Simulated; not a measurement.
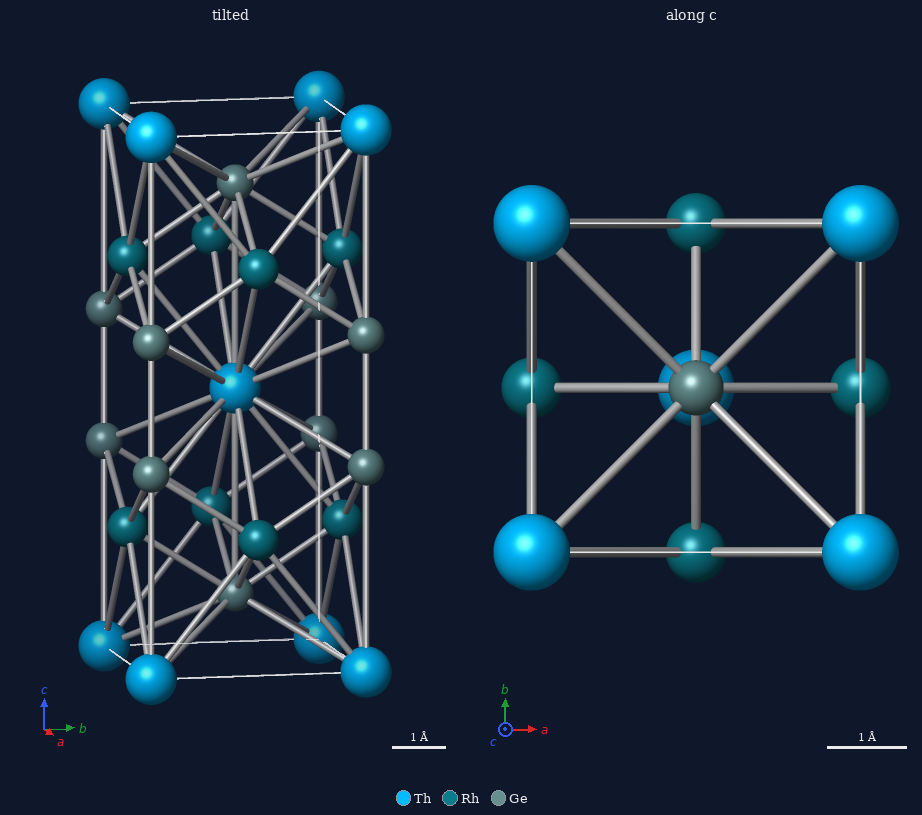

Drawn in the ball-and-stick manner and seen slightly off an axis and along the c axis. One conventional unit cell is framed, with atoms on its boundary repeated. Cell: a = 4.19 Å, b = 4.19 Å, c = 10.46 Å, α = 90.00°, β = 90.00°, γ = 90.00°.

The model was built from a structure type known for this compound. Earlier steps of the study may have refined or changed the cell and positions. The program was used for an electronic-structure calculation on it.

Question: What structure is drawn here?

Answer: The stoichiometry is ThGe2Rh2. Space group I4/mmm (No. 139), lattice body-centred tetragonal. This arrangement goes by the name ThCr₂Si₂ type. The cell comprises 2 formula units: 2 Th, 4 Ge, 4 Rh. Each Th has ten Ge and eight Rh (about 3.2 to 4.0 Å to Ge, 3.4 Å to Rh). Ge is surrounded by five Th, four Rh and one Ge (about 3.2 to 4.0 Å to Th, 2.5 Å to Rh, 2.5 Å to Ge). Some metal-metal contacts may not be counted. The bonds build a three-dimensional framework.

Setup: DFT PBE, scalar-relativistic, plane waves, PAW; 420 eV cutoff, k-points about 0.21 Å⁻¹ apart, Gaussian smearing of 0.05 eV, no spin polarisation.

Question: Is the electronic structure metallic or gapped?

Answer: No gap: in this calculation bands cross the Fermi level.

Question: Predict the Bader charges.

Answer: Th +1.71 e; Ge -0.21 e; Rh -0.65 e.

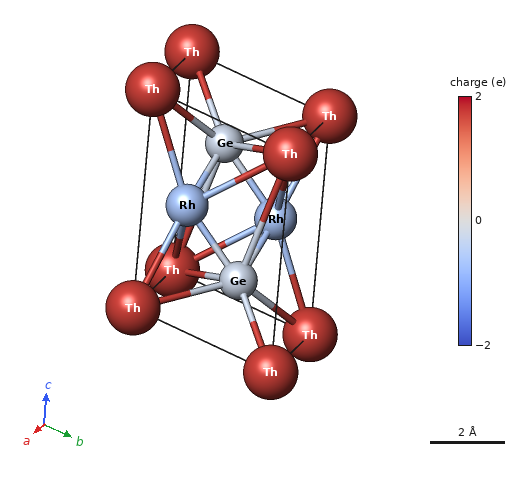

The atoms coloured by those charges. The run's cell of 5 atoms is drawn in a reduced setting, so axes and origin can differ from the first picture.

Question: Has the structure come to rest?

Answer: Yes. All forces vanish to within 0.01 eV/Å. The pressure is 0.0 GPa, close to zero.

The PBE single point behind this (5 atoms in its input) took 47 s (wall time) on 4 threads of Arm Neoverse V1, with a peak memory of 1.2 GiB. The command was `dft run input.yaml --threads 4 --pin off --max-ram 8192MiB --backend cpu --events-out ev --progress --plain --runs-dir out`. The host was shared, so the time is rough. The program was a development build.
